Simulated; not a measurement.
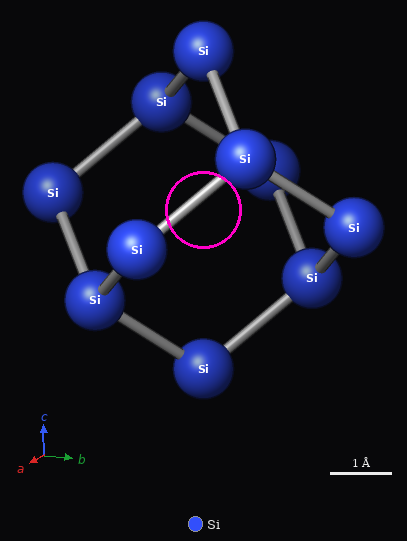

Perfect Si. A ball-and-stick model of the atoms within 3.8 Å of one point, seen slightly off an axis.

The calculation used an electronic-structure code, DFT, PBEsol, PAW, plane waves. Set-up: plane-wave cutoff 420 eV; k-point mesh 1 × 1 × 1; mesh shifted by (0.25, 0.25, 0.25); collinear spin. Fermi-Dirac smearing of 0.01 eV. A uniform background neutralises the charged cell. The axes drawn are those of the host's conventional cell.

An extra iron atom is put between the host's atoms (an interstitial) at the ringed place, in charge state +1. The supercell has 64 sites, and the atoms are relaxed at the host's cell.

**How do the neighbours respond?**

The Fe atom starts at a place that has, in the undisturbed host, about 10 Si at 2.35 to 2.72 Å around it and ends with 10 Si at 2.38 to 2.73 Å. Of the host's atoms, a silicon atom moves furthest from its site, by 0.06 Å. The cell's net moment is 1.00 μB.

The relaxed defect, seen from the same direction:

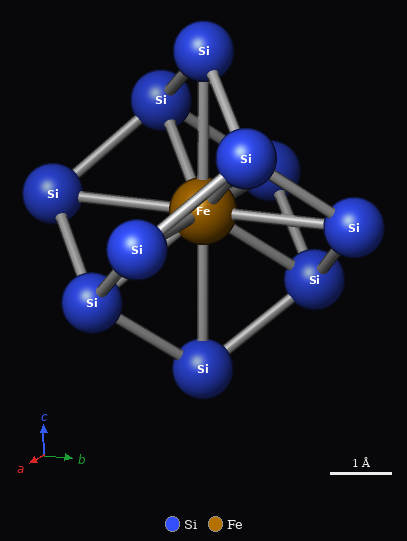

Limits of the set-up: the cell is charged, on a uniform background, and energies carry no finite-size correction.

The PBEsol relaxation behind this (65 atoms in its input) took 8.1 s of wall time on one NVIDIA GB200 GPU, with 8 threads of Arm Neoverse V2. The command was `dft run in.yaml --threads 8 --pin off --max-ram 118750MiB --runs-dir r --events-out ev --progress --plain --backend cuda --devices 0, --max-vram 170GiB`. The machine was shared, so the time is rough. The program was a development build.
